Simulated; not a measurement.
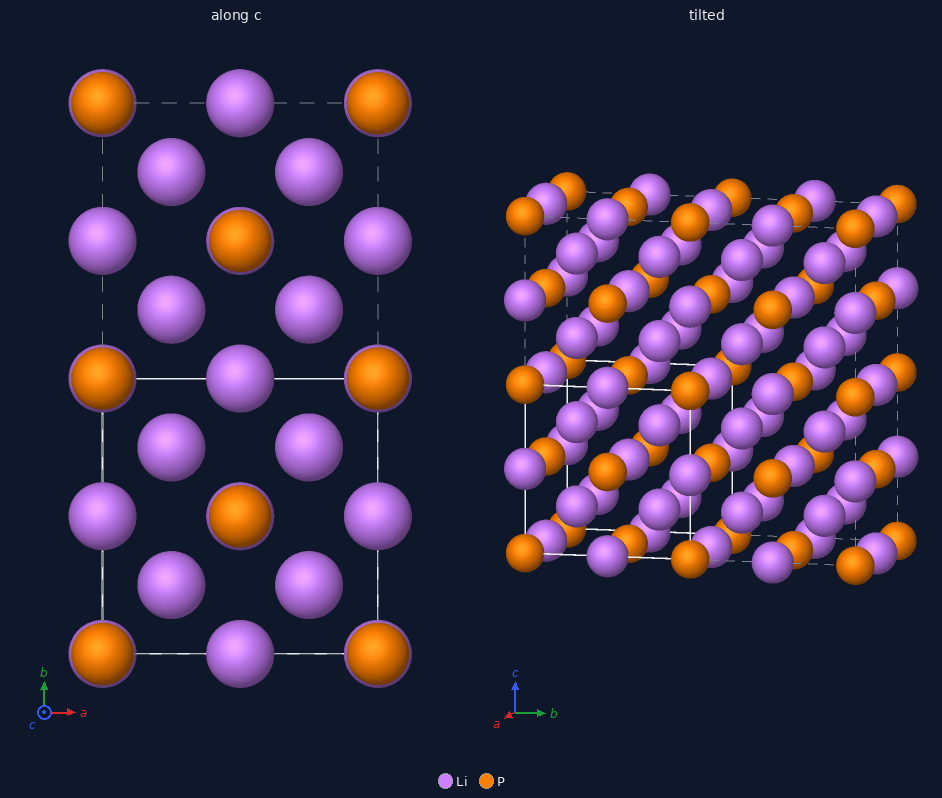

The figure gives a spheres-only picture of the atoms, viewed along the c axis and slightly off an axis. One conventional unit cell is drawn solid; the view covers 1×2×2 cells.

Li3P, space group Fm-3m (No. 225), a = 5.93 Å, b = 5.93 Å, c = 5.93 Å, α = 90.00°, β = 90.00°, γ = 90.00°.

Setup: G0W0 on LDA, plane waves, PAW; plane-wave cutoff 420 eV, k-points about 0.46 Å⁻¹ apart, no spin polarisation.

How large a gap does the method give, if there is one?

Answer. A semiconductor with a GW gap of 2.27 eV on the k-mesh; by the Kohn–Sham levels that the GW step starts from, with a gap of 1.44 eV, indirect; the smallest direct gap is 3.21 eV.

It goes back to a structure type filled with these elements by a generator (whether the compound takes this form wasn't checked). Earlier steps of the study may have refined or changed the cell and positions. The program was used for an electronic-structure calculation on it.

Cost: the run behind this (4 atoms in its input) took 36 s (wall time) on 2 threads (processor not recorded). Launch command: `dft run input.yaml --threads 2 --pin off --max-ram 3686MiB --backend cpu --events-out ev --progress --plain --runs-dir out`. The program was a development build.
